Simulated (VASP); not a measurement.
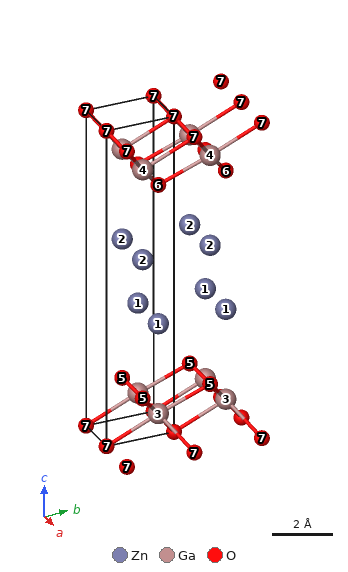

A crystal of Zn$_{2}$Ga$_{2}$O$_{3}$ (a generated structure, set up in P-3m1), before the relaxation. Style: ball-and-stick. Shown: the cell of the calculation, repeated 2 × 2 × 1 with one cell outlined, slightly off an axis.

The run lets cell and atoms move.

These are results of Kohn-Sham DFT of a periodic cell, PBE, VASP PAW PBE potentials, recommended (VASP), not measurements.

Input
```
PREC = Normal ; ENCUT = 520
EDIFF = 1E-4 ; ISMEAR = 0
SIGMA = 0.15 ; LREAL = False
LASPH = True ; NELM = 60
ALGO = Fast ; ISIF = 3
LWAVE = False ; LCHARG = False
GGA = PE ; IBRION = 2
NSW = 24 ; EDIFFG = -0.08
```

Launched with:
```bash
cat potpaw_PBE.64/Zn/POTCAR potpaw_PBE.64/Ga_d/POTCAR potpaw_PBE.64/O/POTCAR > POTCAR
mpirun -np 1 vasp_std > vasp.out
```

The structure:
```xyz
7
Lattice="3.0800 0.0000 0.0000 -1.5400 2.6674 0.0000 0.0000 0.0000 10.8500" Properties=species:S:1:pos:R:3 pbc="T T T"
Zn    0.0000    1.7782    4.1230
Zn    1.5400    0.8891    6.7270
Ga    0.0000    1.7782    1.0308
Ga    1.5400    0.8891    9.8193
O     1.5400    0.8891    1.9530
O     0.0000    1.7782    8.8970
O     0.0000    0.0000    0.0000
```

> Where does the relaxation end?

After 15 geometry steps the energy has fallen by 2.708 eV per cell of the calculation. The largest force component goes from 5 to 0.029 eV/Å. Pressure: 10.65 GPa at the start and 0.28 GPa at the end. The largest moves relative to the cell, 0.47 Å, are those of Zn1 and Zn2. Zn2 goes along −c. By element the largest moves are Zn 0.47 Å, Ga 0.21 Å, O 0.09 Å. The volume changes by +10.1 %, with a = b 3.080 → 2.996 Å (−2.7 %), c 10.850 → 12.620 Å (+16.3 %). Some distances before and after: Ga3–O7 2.055 → 2.234 Å, Ga3–O5 2.003 → 1.893 Å. Among the angles between lasting bonds that change: Ga3–O7–Ga3 97.1° → 84.2°, O7–Ga4–O7 97.1° → 84.2°, Ga3–O7–Ga4 82.9° → 95.8°. The space group stays P-3m1 (No. 164). The volume changes by over a tenth within one run on a fixed set of plane waves, so the end point should be relaxed again from the new cell. It ran on 1 thread of Intel(R) Xeon(R) 6975P-C (Granite Rapids), with other jobs on the host.

Step by step:

| step | E − E(0), meV/atom | largest force component, eV/Å | pressure, GPa | volume, Å³/atom |
| --- | --- | --- | --- | --- |
| 0 | 0.00 | 5.0492 | 10.65 | 12.734 |
| 1 | -268.99 | 0.9199 | -4.19 | 14.344 |
| 2 | -268.99 | 0.9106 | -4.58 | 14.354 |
| 3 | -310.61 | 1.5113 | 1.25 | 13.768 |
| 4 | -310.62 | 1.5213 | 1.48 | 13.763 |
| 5 | -348.56 | 0.7958 | 1.16 | 13.714 |
| 6 | -352.39 | 0.7320 | 0.81 | 13.691 |
| 7 | -364.97 | 0.6078 | -0.69 | 13.831 |
| 8 | -374.35 | 0.4253 | -1.58 | 13.981 |
| 9 | -382.90 | 0.2081 | -2.50 | 14.284 |
| 10 | -382.25 | 0.4475 | 1.58 | 13.895 |
| 11 | -385.71 | 0.1048 | -0.73 | 14.099 |
| 12 | -385.71 | 0.1511 | -0.02 | 14.086 |
| 13 | -385.72 | 0.1183 | -0.64 | 14.095 |
| 14 | -385.71 | 0.1414 | -0.37 | 14.090 |
| 15 | -386.86 | 0.0291 | 0.28 | 14.015 |

The end point in the same view:

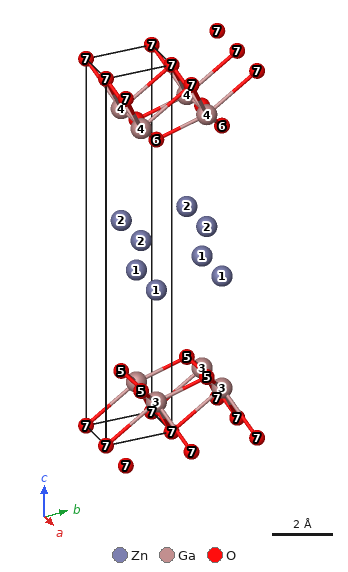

Limits of the set-up: without a dispersion correction the spacing of layers or molecules that only dispersion holds together is unreliable.

Cost: the PBE cell relaxation behind this (7 atoms in its input) took 2 min of wall time on one MPI rank of Intel Xeon 6975P-C (Granite Rapids). The machine was shared, so the time is rough.
